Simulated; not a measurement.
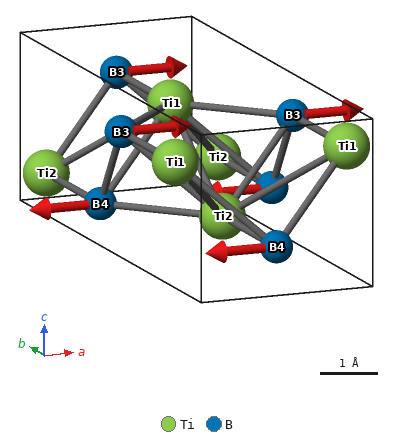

One vibrational mode of a crystal of TiB (a generated structure) at the zone centre. Displacements are drawn as red arrows; their common scale and sign are arbitrary. Style: ball-and-stick. Shown: the conventional cell (2 times the calculation's cell), slightly off an axis. Lengths and directions refer to the drawn axes.

Level of theory: DFT PBE, scalar-relativistic, plane waves, PAW. Settings: plane-wave cutoff 420 eV; k-point mesh 16 × 16 × 16; occupations fermi dirac; smearing width 0.15 eV; no spin polarisation.

The frequencies depend somewhat on the k-mesh and the smearing.

**Give the symmetry, activity and frequency of this mode.**

This is the B₁g mode at 558 cm⁻¹, optical level 7 of 9, counted from below, Raman-active by symmetry. The Ti atoms hardly move; all motion is along a; atoms of one kind move against one another, with no net shift of their sublattice; the kinetic energy is shared as B 99 %, Ti 1 %.

Run time: the PBE phonon run behind this took 5.8 min of wall time on one thread of Intel Xeon Platinum 8259CL (Skylake/Cascade Lake), with a peak memory of 2.2 GiB. The host was shared, so the time is rough. The program was a development build.
